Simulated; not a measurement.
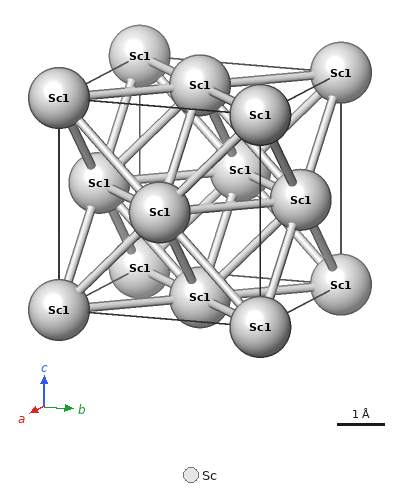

The starting structure (ball-and-stick view of the cell 4 times as large as that of the calculation, set on its symmetry axes, seen slightly off an axis; atoms are numbered from 1 in the order of the input). An atom can appear more than once, as a periodic image.

# Geometry relaxation of Sc

The run: geometry relaxation of Sc (Fm-3m, 1 atom in the cell). Method and program: DFT, PBE, PAW with the program's default frozen-core files, scalar-relativistic, no spin polarisation.

The structure was built on a prototype by a generator; it need not be a known phase. It belongs to a series of runs on one base structure; here: cell relaxed at zero pressure. Figures and captions count atoms from 1; the log counts them from 0 in places.

### Input
```yaml
crystal:
  lattice:
    - [0.0, 2.3125339659, 2.3125339659]
    - [2.3125339659, 0.0, 2.3125339659]
    - [2.3125339659, 2.3125339659, 0.0]
  atoms:
    - { symbol: Sc, position: [0.0, 0.0, 0.0] }
kpoints:
  mp_grid: { grid: [15, 15, 15] }
scf:
  occupations: { method: fermi_dirac, width: 0.05 }
hamiltonian:
  xc: pbe
  pseudopotentials: { kind: paw }
output:
  forces: true
  stress: true
  write_density: true
  write_potential: true
  elf: true
  volumetric_format: npy
relax:
  f_tol: 0.005
  max_steps: 40
  cell: {}
```

Hardware: 1 thread of AMD EPYC (Zen 3), 192 GiB of memory available, shared host.

Launched with:
```bash
dft run input.yaml --threads 1 --pin off --max-ram 3584MiB --backend cpu --events-out ev --progress --plain --runs-dir out
```

### The program's output
```
Engine: dft, x86_64-unknown-linux-gnu
Pseudopotentials: kind: paw
Pseudopotential: Sc, paw, valence charge 11, recommended cutoff 420 eV (normal), Sc.paw
Functional definition: PBE
  parameter kappa = 0.804
  parameter beta = 0.06672455060314922
  exchange = pbe_x(kappa = kappa, mu = beta*pi^2/3)
  correlation = pbe_c(beta = beta)
Crystal: 1 atoms, lattice volume = 24.734 Å³
Basis set: ecut = 420 eV, 531 PW (Γ), exchange–correlation on 48×48×48 points (8 copies of the dense FFT grid, shifted against one another)
Bands: 10, of which v1, the nominal top of the filled ones, is band 6 counted from 1 (5 counted from 0)
Symmetry: 48 space group operations
Space group: Fm-3m (ITA 225), of the structure as read, at distance tolerance 2.9e-5 Å
k-points: 120 of 3375
Non-local potential: Sc, projectors of the file, l = 0: 3, l = 1: 2, l = 2: 3, l = 3: 1
PAW form: soft (Blöchl's): semilocal exchange-correlation on the pseudo side does not see the compensation charge
PAW one-centre angular grid: Sc, 590 points (default); XC on 64 Gauss nodes
Initial density: superposition of atomic densities (neutral atoms: chi_scale 0, normalization atom), corrected by the library's trained network
Initial wavefunctions: pseudopotential atomic-orbital guess
Functional: x = pbe(κ = 0.804, μ = 0.2195149727645171), c = pbe(β = 0.06672455060314922)
SCF iter   1: F=—  HF=-2135.768816 eV  |F-HF|=—  |Δ(HF+E_count)|=         —  Δρ=7.15e-4  dr2=3.13e-5  ethr=1.77e-3  ⟨swp⟩=4.1  Hψ=6182  notcnv=0
preconditioner: auto → none  [metal: Δε(μ)=0.009 eV  Ē_g=3.861 eV  σ=0.050 eV  W_gap=0.05  n_scr=8 (ndim 8)  ℏωp=12.9 eV  f_vac=0.000  D(μ)=2.12/eV (n_scr^D=26)  sad-step TF]
SCF iter   2: F=—  HF=-2135.768503 eV  |F-HF|=—  |Δ(HF+E_count)|=   3.13e-4  Δρ=4.26e-4  dr2=1.01e-5  ethr=2.85e-7  ⟨swp⟩=2.0  Hψ=2673  notcnv=0
SCF iter   3: F=—  HF=-2135.768527 eV  |F-HF|=—  |Δ(HF+E_count)|=   2.34e-5  Δρ=1.87e-4  dr2=9.99e-6  ethr=9.15e-8  ⟨swp⟩=2.0  Hψ=1774  notcnv=0
SCF iter   4: F=—  HF=-2135.768524 eV  |F-HF|=—  |Δ(HF+E_count)|=   2.76e-6  Δρ=4.96e-5  dr2=7.21e-7  ethr=9.08e-8  ⟨swp⟩=2.3  Hψ=1718  notcnv=0
iter 5 did not close the SCF: its close was put off for the readings that it lacked (scf_convergence_deferred on its scf_iter line)
SCF iter   5: F=-2135.768524 eV  HF=-2135.768524 eV  |F-HF|=2.38e-8  |Δ(HF+E_count)|=   1.31e-7  Δρ=1.80e-5  dr2=7.73e-8  ethr=6.55e-9  ⟨swp⟩=1.8  Hψ=1403  notcnv=0
SCF iter   6: F=-2135.768524 eV  HF=-2135.768524 eV  |F-HF|=1.00e-10  |Δ(HF+E_count)|=   3.15e-9  Δρ=7.44e-7  dr2=1.53e-10  ethr=7.02e-10  ⟨swp⟩=4.2  Hψ=5315  notcnv=0
SCF 1 converged in 6 iterations: F = -2135.768524 eV  dr2 = 1.53e-10
  greatest PAW one-centre occupation: 0.998 electrons in one spin orbital (limit 2), on the Sc atom at site 0 (counted from 0), in its partial waves of l = 0
relax step   1: F+E_penalty+E_count = -2135.76852390 eV  Δ(F+E_penalty+E_count) = +0.000e0 eV  max|allowed force component| = 0.000e0 eV/Å  Δτ_max = 0.0000 Å  P = -0.131 GPa  Ω = 24.734 Å³  (6 SCF iters, dr2 threshold 1.00e-7 eV, accepted)
Crystal: 1 atoms, lattice volume = 24.665 Å³
Initial density: handed on by an earlier stage of this run
Initial wavefunctions: those handed on with the density
iter 1 solved again at ethr=8.10e-10 eV; its pass at ethr=3.10e-3 eV (dr2=8.91e-8 eV) is discarded
SCF iter   1: F=—  HF=-2135.768559 eV  |F-HF|=—  |Δ(HF+E_count)|=         —  Δρ=2.27e-5  dr2=1.20e-7  ethr=8.10e-10  ⟨swp⟩=3.0  Hψ=8075  notcnv=0
preconditioner: auto → none  [metal: Δε(μ)=0.010 eV  Ē_g=3.870 eV  σ=0.050 eV  W_gap=0.05  n_scr=8 (ndim 8)  ℏωp=13.0 eV  f_vac=0.000  D(μ)=2.11/eV (n_scr^D=26)]
SCF iter   2: F=-2135.768560 eV  HF=-2135.768560 eV  |F-HF|=3.49e-8  |Δ(HF+E_count)|=   1.10e-6  Δρ=8.80e-6  dr2=1.16e-8  ethr=3.88e-10  ⟨swp⟩=4.2  Hψ=5653  notcnv=0
SCF 2 converged in 2 iterations: F = -2135.768560 eV  dr2 = 1.16e-8
relax step   2: F+E_penalty+E_count = -2135.76855971 eV  Δ(F+E_penalty+E_count) = -3.582e-5 eV  max|allowed force component| = 0.000e0 eV/Å  Δτ_max = 0.0000 Å  P = +0.011 GPa  Ω = 24.665 Å³  energy of the carried Pulay correction = +1.004e-5 eV  (2 SCF iters, dr2 threshold 4.27e-8 eV, accepted)
Initial wavefunctions: pseudopotential atomic-orbital guess (no wavefunctions were taken with the density)
iter 1 solved again at ethr=5.80e-8 eV; its pass at ethr=3.10e-3 eV (dr2=6.38e-6 eV) is discarded
SCF iter   1: F=—  HF=-2135.768550 eV  |F-HF|=—  |Δ(HF+E_count)|=         —  Δρ=9.74e-6  dr2=1.22e-8  ethr=5.80e-8  ⟨swp⟩=2.2  Hψ=8985  notcnv=0
SCF iter   2: F=—  HF=-2135.768551 eV  |F-HF|=—  |Δ(HF+E_count)|=   1.54e-6  Δρ=5.28e-6  dr2=3.65e-9  ethr=1.11e-10  ⟨swp⟩=2.3  Hψ=1616  notcnv=0
SCF iter   3: F=—  HF=-2135.768551 eV  |F-HF|=—  |Δ(HF+E_count)|=   9.94e-9  Δρ=8.56e-7  dr2=2.43e-10  ethr=3.32e-11  ⟨swp⟩=2.4  Hψ=1612  notcnv=0
SCF iter   4: F=-2135.768551 eV  HF=-2135.768551 eV  |F-HF|=5.46e-12  |Δ(HF+E_count)|=  8.37e-11  Δρ=2.35e-7  dr2=7.93e-12  ethr=1.00e-12  ⟨swp⟩=2.9  Hψ=4664  notcnv=0
SCF 3 converged in 4 iterations: F = -2135.768551 eV  dr2 = 7.93e-12
relax step   3: F+E_penalty+E_count = -2135.76855112 eV  Δ(F+E_penalty+E_count) = +8.599e-6 eV  max|allowed force component| = 0.000e0 eV/Å  Δτ_max = 0.0000 Å  P = +0.011 GPa  Ω = 24.665 Å³  stress off target by 1.09e-2 GPa  SCF on the basis re-selected at this cell (its energy is not comparable with the rows above)  (4 SCF iters)
```

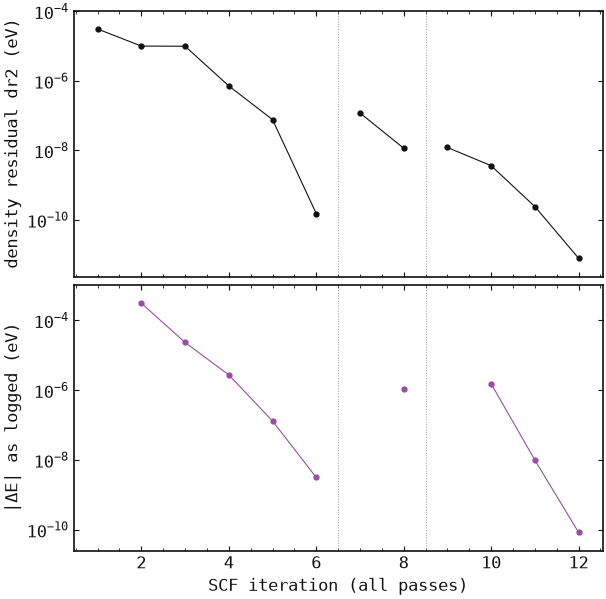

Convergence of the self-consistent field: density residual dr2 and size of the energy change against the SCF iteration. The dotted lines part the SCF passes of the relaxation: geometry steps, rejected trials and re-solves on a re-selected basis. The passes take 6, 2 and 4 iterations.

```
basis re-selected at this cell: Δ(F+E_penalty+E_count) = +8.599e-6 eV, ΔP = -0.000 GPa vs the last step (what re-selecting the basis moved, of the pressure what is left beyond the Pulay correction that the steps carried, after the strain that the cell walked since its last selection, with what the two solves' SCF thresholds leave and, on support functions, any second-order correction that the steps lacked; it is no measure of the basis error at this ecutwfc). This SCF's stress stands 1.09e-2 GPa from its target on what of the cell is left free (relax.cell.stress_tol is 5.00e-2 GPa) and its largest allowed force component is 0.00e0 eV/Å (relax.f_tol is 5.00e-3 eV/Å): within both
SCF converged after 4 iterations
Free energy (F): -2135.768551 eV
Harris-Foulkes:  -2135.768551 eV  (|F-HF|=5.46e-12)
Internal energy: -2135.751577 eV  (E = F + TS)
E sigma→0 (E₀):  -2135.760064 eV
Entropy (-TS):   -0.016974 eV (-16.974 meV/atom)
Fermi energy:    9.308967 eV
--- Per-component energies (eV) ---
  E_band       = -168.471263
  E_kinetic    = 260.370994
  E_local      = -843.729617  (includes V_loc(G=0)·N_el)
  E_nonlocal   = 83.382830
  E_hartree    = 288.173569
  E_xc         = -104.013944
  E_vxc        = -128.725011  (∫ρ·V_xc dr)
  E_paw        = -955.528542  (= ΣΔE_a)
  E_vpaw       = -116.117523  (= ΣTr[D̂ρ^β])
  E_aug_tail   = 0.000011  (compensation charges beyond the density's cutoff)
  E_ewald      = -864.406878
  E_smearing   = -0.016974  (= −TS)
  E_closure    = 0.000000  (closes the sum)
  Σ components = -2135.768551   (vs F -2135.768551, Δ=0.00e0)
--- Forces (eV/Å), atoms counted from 1 ---
  atom   1  Sc     0.00000000     0.00000000    -0.00000000
  max |Σ_I F_I| component: 1.64e-32 eV/Å
--- Stress (GPa, compression-positive) ---
        0.010871      -0.000000      -0.000000
       -0.000000       0.010871      -0.000000
       -0.000000      -0.000000       0.010871
  P = ⅓ Tr σ = 0.0109 GPa (0.109 kbar)
--- Band table (eV; the first three rows and the last of 120) ---
  k-point 0: bands = ["-40.1291", "-18.5424", "-18.5424", "-18.5424", "4.1256", "10.8894", "10.8894", "10.8894", "12.2643", "12.2643"]
  k-point 1: bands = ["-40.1265", "-18.5599", "-18.5447", "-18.5447", "4.2379", "10.8051", "10.9312", "10.9312", "12.2347", "12.2347"]
  k-point 2: bands = ["-40.1193", "-18.6092", "-18.5510", "-18.5510", "4.5665", "10.5796", "11.0315", "11.0315", "12.1780", "12.1780"]
  k-point 119: bands = ["-40.0512", "-18.8073", "-18.7894", "-18.6824", "8.6554", "9.3759", "9.6284", "11.8198", "13.3321", "15.9676"]
--- Relaxed structure (2 steps of the walk, 2 accepted, 1 SCFs on fresh bases) ---
  F+E_penalty+E_count = -2135.76855112 eV   max|allowed force component| = 0.000e0 eV/Å   (the final SCF, on the basis selected at the relaxed cell)
  cell:  # Å, volume = 24.6653 Å³
    - [-1.3693812338406897e-34, 2.310389703795267, 2.310389703795267]
    - [2.310389703795267, -1.2101508578127024e-34, 2.310389703795267]
    - [2.310389703795267, 2.310389703795267, -6.68767579317546e-35]
  atoms:
    - { symbol: Sc, position: [0.0, 0.0, 0.0] }
```

### File rho_z.tsv
```
# z_ang	rho[e/angstrom^3]
# format = dft-planar-average/11
# lattice	-0.000000000	2.310389704	2.310389704
# lattice	2.310389704	-0.000000000	2.310389704
# lattice	2.310389704	2.310389704	-0.000000000
# sites	1
# site	21	0.000000000	0.000000000	0.000000000
0.000000	1.038517e0
0.136141	1.007529e0
0.272282	9.158729e-1
0.408423	7.724325e-1
0.544564	6.004807e-1
0.680705	4.333853e-1
0.816846	2.996012e-1
0.952987	2.103891e-1
1.089128	1.599146e-1
1.225269	1.346407e-1
1.361410	1.227191e-1
1.497551	1.174515e-1
1.633692	1.159626e-1
1.769833	1.174515e-1
1.905974	1.227191e-1
2.042115	1.346407e-1
2.178256	1.599146e-1
2.314397	2.103891e-1
2.450538	2.996012e-1
2.586679	4.333853e-1
2.722820	6.004807e-1
2.858961	7.724325e-1
2.995102	9.158729e-1
3.131243	1.007529e0
```

### File v_z.tsv
```
# z_ang	v_es[eV]	v_tot[eV]
# format = dft-planar-average/11
# xc	pbe
# density_cutoff_ev	1680
# datasets	Sc=:simpson_from_first_knot:soft
# lattice	-0.000000000	2.310389704	2.310389704
# lattice	2.310389704	-0.000000000	2.310389704
# lattice	2.310389704	2.310389704	-0.000000000
# sites	1
# site	21	0.000000000	0.000000000	0.000000000
0.000000	-4.220127e0	-1.590719e1
0.136141	-3.834629e0	-1.545049e1
0.272282	-2.734794e0	-1.414016e1
0.408423	-1.077982e0	-1.214121e1
0.544564	9.062564e-1	-9.699574e0
0.680705	2.961431e0	-7.099084e0
0.816846	4.863767e0	-4.609059e0
0.952987	6.488432e0	-2.436572e0
1.089128	7.819901e0	-6.800070e-1
1.225269	8.873435e0	6.433490e-1
1.361410	9.610013e0	1.488052e0
1.497551	1.001579e1	1.873051e0
1.633692	1.014530e1	1.969295e0
1.769833	1.001579e1	1.873051e0
1.905974	9.610013e0	1.488052e0
2.042115	8.873435e0	6.433490e-1
2.178256	7.819901e0	-6.800070e-1
2.314397	6.488432e0	-2.436572e0
2.450538	4.863767e0	-4.609059e0
2.586679	2.961431e0	-7.099084e0
2.722820	9.062564e-1	-9.699574e0
2.858961	-1.077982e0	-1.214121e1
2.995102	-2.734794e0	-1.414016e1
3.131243	-3.834629e0	-1.545049e1
```

### Trajectory as extended XYZ (Å, eV, eV/Å), 3 frames, from step=1 to step=3
```
1
Lattice="0.0000 2.3125 2.3125 2.3125 0.0000 2.3125 2.3125 2.3125 0.0000" Properties=species:S:1:pos:R:3:forces:R:3 step=1 energy=-2135.76852 pressure_GPa=-0.13
Sc    0.0000    0.0000    0.0000    0.0000   0.0000   0.0000
1
Lattice="0.0000 2.3104 2.3104 2.3104 0.0000 2.3104 2.3104 2.3104 0.0000" Properties=species:S:1:pos:R:3:forces:R:3 step=2 energy=-2135.76856 pressure_GPa=0.01
Sc    0.0000    0.0000    0.0000    0.0000   0.0000   0.0000
1
Lattice="0.0000 2.3104 2.3104 2.3104 0.0000 2.3104 2.3104 2.3104 0.0000" Properties=species:S:1:pos:R:3:forces:R:3 step=3 energy=-2135.76855 pressure_GPa=0.01
Sc    0.0000    0.0000    0.0000    0.0000   0.0000   0.0000
```

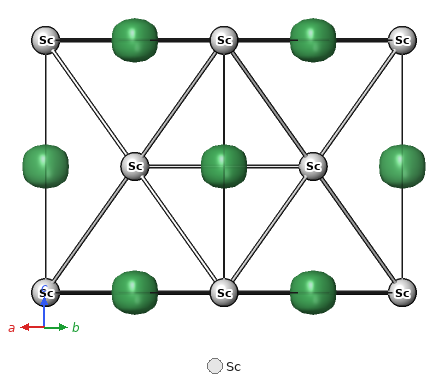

Isosurface of the ELF at 0.7 (green), seen along [110]. Only the valence region is drawn (cores and ρ < 0.01 e/Å³ removed). Sticks mark near contacts. The outline is the cell set on symmetry axes. Along the contacts the grid gives the following. Sc–Sc (3.27 Å): the ELF is about 0.25 at the midpoint; no localised pair between them. The plotted fields are those of the smooth pseudo-waves, so they aren't physical inside the PAW spheres.

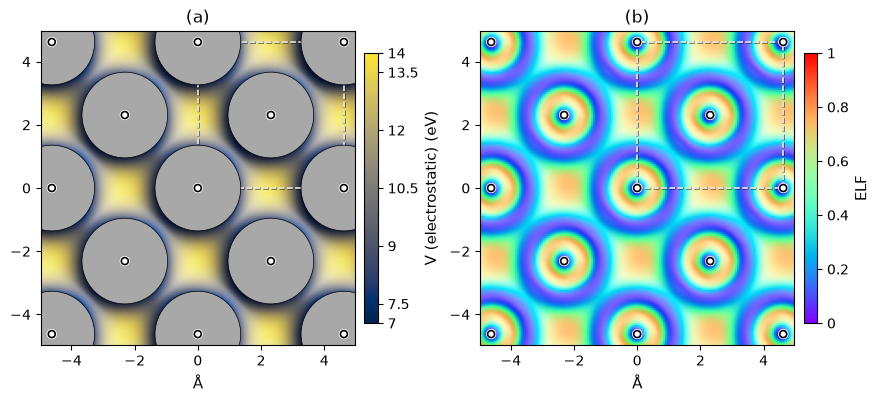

(a) electrostatic potential (local pseudopotential plus Hartree) felt by an electron; (b) ELF on the (100) plane of the conventional cell. Circles mark the nuclei in the plane (Sc). Grey discs, where drawn, cover atomic cores. Sc–Sc (3.27 Å): the ELF is about 0.25 at the midpoint; no localised pair between them.The strong features right at Sc lie inside the PAW spheres (semicore, d or f shells) and say nothing about bonding. Outside the cores the potential energy rises away from the atoms and is highest about 2.3 Å from the nearest atoms; outside the discs it spans about 6 eV, and its zero is arbitrary.

### Summary

| quantity | value |
| --- | --- |
| outcome | converged |
| space group (tolerance 0.01 Å) | Fm-3m (225) |
| electrons treated | 11 |
| free energy | −2135.7686 eV |
| Fermi energy | 9.309 eV |
| pressure | 0.01 GPa |
| final volume | 24.67 Å³ |
| largest force (length of the vector) at the end | under 0.001 eV/Å |
| final cell | a = 3.267 Å, b = 3.267 Å, c = 3.267 Å, α = 60.00°, β = 60.00°, γ = 60.00° |
| wall time | 4.2 s |
| peak memory | 0.39 GiB |
